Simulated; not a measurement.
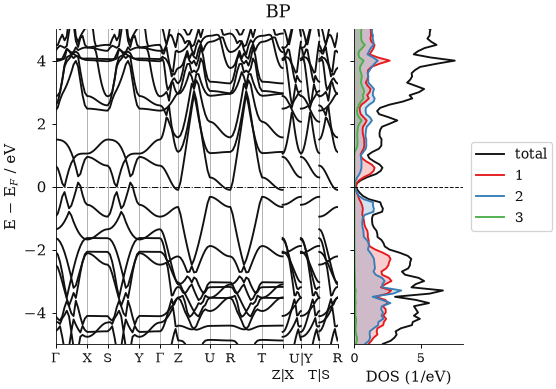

Band structure and density of states. Energies are counted from the Fermi level. The partial curves are projected on Löwdin-orthogonalised atomic shells.

The material is BP, space group Pmmm, 8 atoms in the cell.

DFT PBE, scalar-relativistic, plane waves, PAW, no spin polarisation, 8×8×8 k mesh, Gaussian smearing of 0.1 eV.

Assign each number in the legend. The candidates: B 2p, P 3p, P 3s.

1 is P 3p; 2 is B 2p; 3 is P 3s.

Is there a gap at the Fermi level?

A metal: 2 bands cross the Fermi level along this path.

The structure is an invented one, so it need not be a known or stable phase.

Timing: the PBE single point behind this (8 atoms in its input) needed 3.5 min of wall time on one thread of Arm Neoverse V1, with a peak memory of 0.94 GiB. The host was shared, and the program was a development build.
